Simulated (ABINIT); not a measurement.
**Geometry relaxation of AlCu (part 3 of 3)**

AlCu (2 atoms in the cell); Kohn-Sham DFT of a periodic cell, PBE, JTH PAW PBE v2.0, no spin polarisation (ABINIT 10.8.3); cutoff 544.23 eV, 10×10×10 k-mesh, fermi-dirac of 0.05 eV. The structure was made by swapping elements on the sites of another compound; it need not be a known phase.

Geometry of the input (Å; fractional positions):
```
0.0000  2.2568  2.2568
2.2568  0.0000  2.2568
2.2568  2.2568  0.0000
Al 0.7500  0.7500  0.7500
Cu 0.0000  0.0000  0.0000
```

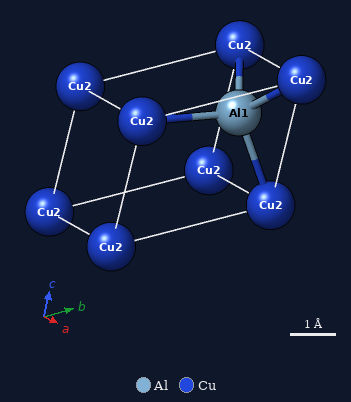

*The geometry at step 3 of the log (ball-and-stick view of the cell of the calculation, seen slightly off an axis; atoms are numbered from 1 in the order of the input).*

## Log, continued
```
--- !BeginCycle
iteration_state: {dtset: 1, itime: 5, icycle: 1, }
solver: {iscf: 17, nstep: 100, nline: 4, wfoptalg: 10, }
tolerances: {tolvrs: 1.00E-09, }
...

     iter   Etot(hartree)      deltaE(h)  residm     nres2
 ETOT  1  -200.16968820925    -2.002E+02 5.041E-03 9.559E+01
 ETOT  2  -201.15358738991    -9.839E-01 2.563E-03 1.799E+02
 ETOT  3  -200.10017501164     1.053E+00 1.844E-01 2.433E+01
 ETOT  4  -200.01700710464     8.317E-02 4.296E-02 2.866E-01
 ETOT  5  -200.02067188066    -3.665E-03 3.512E-04 2.422E-01
 ETOT  6  -200.02004233190     6.295E-04 6.329E-04 2.367E-02
 ETOT  7  -200.02002494855     1.738E-05 9.270E-04 4.980E-03
 ETOT  8  -200.02002300385     1.945E-06 1.003E-03 2.514E-04
 ETOT  9  -200.02002454936    -1.546E-06 3.635E-04 7.863E-04
 ETOT 10  -200.02002317443     1.375E-06 1.064E-04 1.549E-04
 ETOT 11  -200.02002286729     3.071E-07 4.670E-05 4.133E-06
 ETOT 12  -200.02002287054    -3.246E-09 1.257E-05 1.128E-06
 ETOT 13  -200.02002287131    -7.704E-10 1.442E-05 1.550E-06
 ETOT 14  -200.02002286740     3.914E-09 4.499E-06 1.086E-08
 ETOT 15  -200.02002286743    -3.206E-11 1.060E-05 8.255E-09
 ETOT 16  -200.02002286743    -1.705E-13 3.305E-06 6.376E-09
 ETOT 17  -200.02002286741     1.796E-11 7.752E-06 4.262E-10

 At SCF step   17       nres2   =  4.26E-10 < tolvrs=  1.00E-09 =>converged.

 Cartesian components of stress tensor (hartree/bohr^3)
  sigma(1 1)= -9.17609265E-06  sigma(3 2)=  0.00000000E+00
  sigma(2 2)= -9.17609265E-06  sigma(3 1)=  0.00000000E+00
  sigma(3 3)= -9.17609265E-06  sigma(2 1)=  0.00000000E+00

--- !ResultsGS
iteration_state: {dtset: 1, itime: 5, icycle: 1, }
comment   : Summary of ground state results
lattice_vectors:
- [  0.0000000,   5.1704200,   5.1704200, ]
- [  5.1704200,   0.0000000,   5.1704200, ]
- [  5.1704200,   5.1704200,   0.0000000, ]
lattice_lengths: [   7.31208,    7.31208,    7.31208, ]
lattice_angles: [ 60.000,  60.000,  60.000, ] # degrees, (23, 13, 12)
lattice_volume:   2.7644419E+02
convergence: {deltae:  1.796E-11, res2:  4.262E-10, residm:  7.752E-06, diffor: null, }
etotal    :  -2.00020023E+02
entropy   :   0.00000000E+00
fermie    :   1.57179239E-01
cartesian_stress_tensor: # hartree/bohr^3
- [ -9.17609265E-06,   0.00000000E+00,   0.00000000E+00, ]
- [  0.00000000E+00,  -9.17609265E-06,   0.00000000E+00, ]
- [  0.00000000E+00,   0.00000000E+00,  -9.17609265E-06, ]
pressure_GPa:   2.6997E-01
xred      :
- [  7.5000E-01,   7.5000E-01,   7.5000E-01, Al]
- [  1.4138E-26,   1.4138E-26,  -1.4138E-26, Cu]
cartesian_forces: # hartree/bohr
- [  2.49973833E-27,   2.49973833E-27,  -7.49921499E-27, ]
- [ -2.49973833E-27,  -2.49973833E-27,   7.49921499E-27, ]
force_length_stats: {min:   8.29069411E-27, max:   8.29069411E-27, mean:   8.29069411E-27, }
...

 Integrated electronic density in atomic spheres:
 ------------------------------------------------
 Atom  Sphere_radius  Integrated_density
    1        1.90363          0.76046130
    2        2.00090         17.42134211

---OUTPUT-----------------------------------------------------------------------

 Cartesian coordinates (xcart) [bohr]
  7.75563000904057E+00  7.75563000904057E+00  7.75563000904057E+00
  7.17101672461903E-42  3.01298907641168E-41  1.46199250121049E-25
 Reduced coordinates (xred)
  7.50000000000000E-01  7.50000000000000E-01  7.50000000000000E-01
  1.41380439065519E-26  1.41380439065519E-26 -1.41380439065519E-26
 Cartesian forces (fcart) [Ha/bohr]; max,rms= 7.49921E-27 4.78663E-27 (free atoms)
  2.49973832997610E-27  2.49973832997610E-27 -7.49921498992830E-27
 -2.49973832997610E-27 -2.49973832997610E-27  7.49921498992830E-27
 Gradient of E wrt nuclear positions in reduced coordinates (gred)
  2.58493941422821E-26  2.58493941422821E-26 -2.58493941422821E-26
 -2.58493941422821E-26 -2.58493941422821E-26  2.58493941422821E-26
 Scale of Primitive Cell (acell) [bohr]
  7.31207809568863E+00  7.31207809568863E+00  7.31207809568863E+00
 Real space primitive translations (rprimd) [bohr]
  0.00000000000000E+00  5.17042000602704E+00  5.17042000602704E+00
  5.17042000602704E+00  0.00000000000000E+00  5.17042000602704E+00
  5.17042000602704E+00  5.17042000602704E+00  0.00000000000000E+00
 Unitary Cell Volume (ucvol) [Bohr^3]=  2.76444189266811E+02
 Angles (23,13,12)= [degrees]
  6.00000000000000E+01  6.00000000000000E+01  6.00000000000000E+01
 Lengths [Bohr]
  7.31207809568862E+00  7.31207809568863E+00  7.31207809568862E+00
 Stress tensor in cartesian coordinates (strten) [Ha/bohr^3]
 -9.17609264899054E-06  0.00000000000000E+00  0.00000000000000E+00
  0.00000000000000E+00 -9.17609264898707E-06  0.00000000000000E+00
  0.00000000000000E+00  0.00000000000000E+00 -9.17609264899054E-06
 Total energy (etotal) [Ha]= -2.00020022867410E+02

 Difference of energy with previous step (new-old):
           Absolute (Ha)=-2.96890E-04
           Relative     =-1.48430E-06

--- Iteration: ( 6/60) Internal Cycle: (1/1)
--------------------------------------------------------------------------------

---SELF-CONSISTENT-FIELD CONVERGENCE--------------------------------------------

--- !BeginCycle
iteration_state: {dtset: 1, itime: 6, icycle: 1, }
solver: {iscf: 17, nstep: 100, nline: 4, wfoptalg: 10, }
tolerances: {tolvrs: 1.00E-09, }
...

     iter   Etot(hartree)      deltaE(h)  residm     nres2
 ETOT  1  -200.02264961631    -2.000E+02 1.610E-04 9.417E-01
 ETOT  2  -200.03310777551    -1.046E-02 9.983E-05 4.087E+00
 ETOT  3  -200.01979630869     1.331E-02 6.761E-03 1.286E-02
 ETOT  4  -200.02003938165    -2.431E-04 1.050E-04 2.435E-03
 ETOT  5  -200.02003175792     7.624E-06 6.189E-06 6.919E-04
 ETOT  6  -200.02002928478     2.473E-06 2.413E-06 2.414E-04
 ETOT  7  -200.02002862885     6.559E-07 1.453E-06 5.454E-05
 ETOT  8  -200.02002856483     6.402E-08 2.712E-06 3.807E-06
 ETOT  9  -200.02002857017    -5.336E-09 2.439E-06 6.457E-07
 ETOT 10  -200.02002857158    -1.414E-09 1.869E-06 7.995E-07
 ETOT 11  -200.02002856975     1.828E-09 1.766E-06 3.667E-07
 ETOT 12  -200.02002856890     8.508E-10 1.360E-06 4.767E-07
 ETOT 13  -200.02002856942    -5.140E-10 1.288E-06 4.997E-07
 ETOT 14  -200.02002856907     3.475E-10 9.593E-07 3.782E-07
 ETOT 15  -200.02002856794     1.126E-09 9.472E-07 1.216E-08
 ETOT 16  -200.02002856810    -1.539E-10 6.880E-07 5.519E-08
 ETOT 17  -200.02002856807     2.416E-11 7.038E-07 4.000E-08
 ETOT 18  -200.02002856808    -6.168E-12 5.074E-07 4.228E-08
 ETOT 19  -200.02002856807     6.366E-12 5.252E-07 4.006E-08
 ETOT 20  -200.02002856803     4.454E-11 3.765E-07 2.732E-08
 ETOT 21  -200.02002856799     4.181E-11 3.933E-07 1.836E-08
 ETOT 22  -200.02002856794     5.056E-11 2.814E-07 1.902E-09
 ETOT 23  -200.02002856793     4.235E-12 2.955E-07 1.075E-09
 ETOT 24  -200.02002856793     1.592E-12 2.104E-07 4.194E-10

 At SCF step   24       nres2   =  4.19E-10 < tolvrs=  1.00E-09 =>converged.

 Cartesian components of stress tensor (hartree/bohr^3)
  sigma(1 1)= -3.74127147E-07  sigma(3 2)=  0.00000000E+00
  sigma(2 2)= -3.74127147E-07  sigma(3 1)=  0.00000000E+00
  sigma(3 3)= -3.74127147E-07  sigma(2 1)=  0.00000000E+00

--- !ResultsGS
iteration_state: {dtset: 1, itime: 6, icycle: 1, }
comment   : Summary of ground state results
lattice_vectors:
- [  0.0000000,   5.1779251,   5.1779251, ]
- [  5.1779251,   0.0000000,   5.1779251, ]
- [  5.1779251,   5.1779251,   0.0000000, ]
lattice_lengths: [   7.32269,    7.32269,    7.32269, ]
lattice_angles: [ 60.000,  60.000,  60.000, ] # degrees, (23, 13, 12)
lattice_volume:   2.7764975E+02
convergence: {deltae:  1.592E-12, res2:  4.194E-10, residm:  2.104E-07, diffor: null, }
etotal    :  -2.00020029E+02
entropy   :   0.00000000E+00
fermie    :   1.55864641E-01
cartesian_stress_tensor: # hartree/bohr^3
- [ -3.74127147E-07,   0.00000000E+00,   0.00000000E+00, ]
- [  0.00000000E+00,  -3.74127147E-07,   0.00000000E+00, ]
- [  0.00000000E+00,   0.00000000E+00,  -3.74127147E-07, ]
pressure_GPa:   1.1007E-02
xred      :
- [  7.5000E-01,   7.5000E-01,   7.5000E-01, Al]
- [  3.4920E-26,   3.4920E-26,  -3.4920E-26, Cu]
cartesian_forces: # hartree/bohr
- [  1.66407674E-27,   1.66407674E-27,  -4.99223023E-27, ]
- [ -1.66407674E-27,  -1.66407674E-27,   4.99223023E-27, ]
force_length_stats: {min:   5.51911818E-27, max:   5.51911818E-27, mean:   5.51911818E-27, }
...

 Integrated electronic density in atomic spheres:
 ------------------------------------------------
 Atom  Sphere_radius  Integrated_density
    1        1.90363          0.76269734
    2        2.00090         17.42632397

---OUTPUT-----------------------------------------------------------------------

 Cartesian coordinates (xcart) [bohr]
  7.76688762784531E+00  7.76688762784531E+00  7.76688762784531E+00
  1.06740226279303E-41  3.36328966674281E-41  3.61621265930302E-25
 Reduced coordinates (xred)
  7.50000000000000E-01  7.50000000000000E-01  7.50000000000000E-01
  3.49195150545737E-26  3.49195150545737E-26 -3.49195150545737E-26
 Cartesian forces (fcart) [Ha/bohr]; max,rms= 4.99223E-27 3.18646E-27 (free atoms)
  1.66407674353422E-27  1.66407674353422E-27 -4.99223023060266E-27
 -1.66407674353422E-27 -1.66407674353422E-27  4.99223023060266E-27
 Gradient of E wrt nuclear positions in reduced coordinates (gred)
  1.72329294281881E-26  1.72329294281881E-26 -1.72329294281881E-26
 -1.72329294281881E-26 -1.72329294281881E-26  1.72329294281881E-26
 Scale of Primitive Cell (acell) [bohr]
  7.32269188048442E+00  7.32269188048442E+00  7.32269188048442E+00
 Real space primitive translations (rprimd) [bohr]
  0.00000000000000E+00  5.17792508523021E+00  5.17792508523021E+00
  5.17792508523021E+00  0.00000000000000E+00  5.17792508523021E+00
  5.17792508523021E+00  5.17792508523021E+00  0.00000000000000E+00
 Unitary Cell Volume (ucvol) [Bohr^3]=  2.77649748131552E+02
 Angles (23,13,12)= [degrees]
  6.00000000000000E+01  6.00000000000000E+01  6.00000000000000E+01
 Lengths [Bohr]
  7.32269188048442E+00  7.32269188048442E+00  7.32269188048442E+00
 Stress tensor in cartesian coordinates (strten) [Ha/bohr^3]
 -3.74127147250228E-07  0.00000000000000E+00  0.00000000000000E+00
  0.00000000000000E+00 -3.74127147248493E-07  0.00000000000000E+00
  0.00000000000000E+00  0.00000000000000E+00 -3.74127147250228E-07
 Total energy (etotal) [Ha]= -2.00020028567930E+02

 Difference of energy with previous step (new-old):
           Absolute (Ha)=-5.70052E-06
           Relative     =-2.84997E-08

 At Broyd/MD step   6, gradients are converged :
  max grad (force/stress) = 3.7413E-05 < tolmxf= 1.0000E-04 ha/bohr (free atoms)

================================================================================

 ----iterations are completed or convergence reached----

 Mean square residual over all n,k,spin=   29.907E-11; max=  21.044E-08
 reduced coordinates (array xred) for    2 atoms
       0.750000000000      0.750000000000      0.750000000000
       0.000000000000      0.000000000000     -0.000000000000
 rms dE/dt=  2.4371E-26; max dE/dt=  3.4466E-26; dE/dt below (all hartree)
    1       0.000000000000      0.000000000000     -0.000000000000
    2       0.000000000000      0.000000000000      0.000000000000

 cartesian coordinates (angstrom) at end:
    1      4.11005992951189     4.11005992951189     4.11005992951188
    2      0.00000000000000     0.00000000000000     0.00000000000000

 cartesian forces (hartree/bohr) at end:
    1      0.00000000000000     0.00000000000000    -0.00000000000000
    2     -0.00000000000000    -0.00000000000000     0.00000000000000
 frms,max,avg= 3.1864644E-27 4.9922302E-27   0.000E+00  0.000E+00  0.000E+00 h/b

 cartesian forces (eV/Angstrom) at end:
    1      0.00000000000000     0.00000000000000    -0.00000000000000
    2     -0.00000000000000    -0.00000000000000     0.00000000000000
 frms,max,avg= 1.6385459E-25 2.5671080E-25   0.000E+00  0.000E+00  0.000E+00 e/A
 length scales=  7.322691880484  7.322691880484  7.322691880484 bohr
              =  3.875001662988  3.875001662988  3.875001662988 angstroms
 Fermi (or HOMO) energy (hartree) =   0.15586   Average Vxc (hartree)=  -0.33290
 Eigenvalues (hartree) for nkpt=  47  k points:
 kpt#   1, nband= 15, wtk=  0.00100, kpt=  0.0000  0.0000  0.0000 (reduced coord)
  -4.00221   -2.43508   -2.43508   -2.43508   -0.14343    0.02286    0.02286    0.02286
   0.03738    0.03738    0.35744    0.35744    0.35744    0.39511    0.39511
      occupation numbers for kpt#   1
   2.00000    2.00000    2.00000    2.00000    2.00000    2.00000    2.00000    2.00000
   2.00000    2.00000    0.00000    0.00000    0.00000    0.00000    0.00000
 prteigrs : prtvol=0 or 1, do not print more k-points.

--- !EnergyTerms
iteration_state     : {dtset: 1, itime: 6, icycle: 1, }
comment             : Components of total free energy in Hartree
kinetic             :  1.16976870171451E+01
hartree             :  6.99170067448675E+01
xc                  : -3.74350107293074E+00
Ewald energy        : -8.63193093071673E+01
psp_core            :  2.65913412676001E+00
local_psp           : -1.62653912829235E+02
PAW spherical_terms : -3.15768125472895E+01
internal            : -2.00019707867850E+02
'-kT*entropy'       : -3.29643903184640E-04
total_energy        : -2.00020037511753E+02
total_energy_eV     : -5.44282249766792E+03
...

--- !EnergyTermsDC
iteration_state     : {dtset: 1, itime: 6, icycle: 1, }
comment             : '"Double-counting" decomposition of free energy'
band_energy         : -2.22001573392811E+01
Ewald energy        : -8.63193093071673E+01
psp_core            :  2.65913412676001E+00
xc_dc               : -6.91153283443272E+01
PAW spherical_terms : -2.50440380600108E+01
internal            : -2.00019698924026E+02
'-kT*entropy'       : -3.29643903184640E-04
total_energy_dc     : -2.00020028567930E+02
total_energy_dc_eV  : -5.44282225429408E+03
...

--- !EnergyTermsWithPAWCore
iteration_state     : {dtset: 1, itime: 6, icycle: 1, }
comment             : 'Components of total free energy, including PAW core contributions'
Total energy        : -1.89776039161443E+03
Total energy DC     : -1.89776038267061E+03
Total energy (eV)   : -5.16406910185445E+04
Total energy DC (eV): -5.16406907751706E+04
...

 Cartesian components of stress tensor (hartree/bohr^3)
  sigma(1 1)= -3.74127147E-07  sigma(3 2)=  0.00000000E+00
  sigma(2 2)= -3.74127147E-07  sigma(3 1)=  0.00000000E+00
  sigma(3 3)= -3.74127147E-07  sigma(2 1)=  0.00000000E+00

-Cartesian components of stress tensor (GPa)         [Pressure=  1.1007E-02 GPa]
- sigma(1 1)= -1.10072007E-02  sigma(3 2)=  0.00000000E+00
- sigma(2 2)= -1.10072007E-02  sigma(3 1)=  0.00000000E+00
- sigma(3 3)= -1.10072007E-02  sigma(2 1)=  0.00000000E+00

== END DATASET(S) ==============================================================
================================================================================

 -outvars: echo values of variables after computation  --------
            acell      7.3226918805E+00  7.3226918805E+00  7.3226918805E+00 Bohr
           etotal     -2.0002002857E+02
            fcart      1.6640767435E-27  1.6640767435E-27 -4.9922302306E-27
                      -1.6640767435E-27 -1.6640767435E-27  4.9922302306E-27
            rprim      0.0000000000E+00  7.0710678119E-01  7.0710678119E-01
                       7.0710678119E-01  0.0000000000E+00  7.0710678119E-01
                       7.0710678119E-01  7.0710678119E-01  0.0000000000E+00
           strten     -3.7412714725E-07 -3.7412714725E-07 -3.7412714725E-07
                       0.0000000000E+00  0.0000000000E+00  0.0000000000E+00
           xangst      4.1100599295E+00  4.1100599295E+00  4.1100599295E+00
                       5.6484495195E-42  1.7797762441E-41  1.9136173278E-25
             xred      7.5000000000E-01  7.5000000000E-01  7.5000000000E-01
                       3.4919515055E-26  3.4919515055E-26 -3.4919515055E-26
 Calculation completed.
```

## Trajectory as extended XYZ (Å, eV, eV/Å), 6 frames, from step=0 to step=5
```
2
Lattice="0.0000 2.2568 2.2568 2.2568 0.0000 2.2568 2.2568 2.2568 0.0000" Properties=species:S:1:pos:R:3:forces:R:3 step=0 energy=-5438.74132
Al    3.3852    3.3852    3.3852    0.0000   0.0000   0.0000
Cu    0.0000    0.0000    0.0000    0.0000   0.0000   0.0000
2
Lattice="0.0000 2.5229 2.5229 2.5229 0.0000 2.5229 2.5229 2.5229 0.0000" Properties=species:S:1:pos:R:3:forces:R:3 step=1 energy=-5442.21947
Al    3.7844    3.7844    3.7844    0.0000   0.0000   0.0000
Cu    0.0000    0.0000    0.0000    0.0000   0.0000   0.0000
2
Lattice="0.0000 2.6480 2.6480 2.6480 0.0000 2.6480 2.6480 2.6480 0.0000" Properties=species:S:1:pos:R:3:forces:R:3 step=2 energy=-5442.73525
Al    3.9720    3.9720    3.9720    0.0000   0.0000   0.0000
Cu    0.0000    0.0000    0.0000    0.0000   0.0000   0.0000
2
Lattice="0.0000 2.7106 2.7106 2.7106 0.0000 2.7106 2.7106 2.7106 0.0000" Properties=species:S:1:pos:R:3:forces:R:3 step=3 energy=-5442.81402
Al    4.0659    4.0659    4.0659    0.0000   0.0000   0.0000
Cu    0.0000    0.0000    0.0000    0.0000   0.0000   0.0000
2
Lattice="0.0000 2.7361 2.7361 2.7361 0.0000 2.7361 2.7361 2.7361 0.0000" Properties=species:S:1:pos:R:3:forces:R:3 step=4 energy=-5442.82210
Al    4.1041    4.1041    4.1041    0.0000   0.0000   0.0000
Cu    0.0000    0.0000    0.0000    0.0000   0.0000   0.0000
2
Lattice="0.0000 2.7400 2.7400 2.7400 0.0000 2.7400 2.7400 2.7400 0.0000" Properties=species:S:1:pos:R:3:forces:R:3 step=5 energy=-5442.82225
Al    4.1101    4.1101    4.1101    0.0000   0.0000   0.0000
Cu    0.0000    0.0000    0.0000    0.0000   0.0000   0.0000
```

## Results in brief

- outcome: converged
- space group (tolerance 0.01 Å): F-43m (216)
- electrons treated: 22
- free energy: −5442.8223 eV
- Fermi energy: 4.241 eV
- gap on the k-point mesh: none (metallic)
- pressure: 0.01 GPa
- final volume: 41.14 Å³
- largest force (length of the vector) at the end: under 0.001 eV/Å
- final cell: a = 3.875 Å, b = 3.875 Å, c = 3.875 Å, α = 60.00°, β = 60.00°, γ = 60.00°
- hardware: 1 thread of Arm Neoverse V1, 24 GiB of memory available, shared host
- wall time: 4.2 min
- peak memory: 0.12 GiB
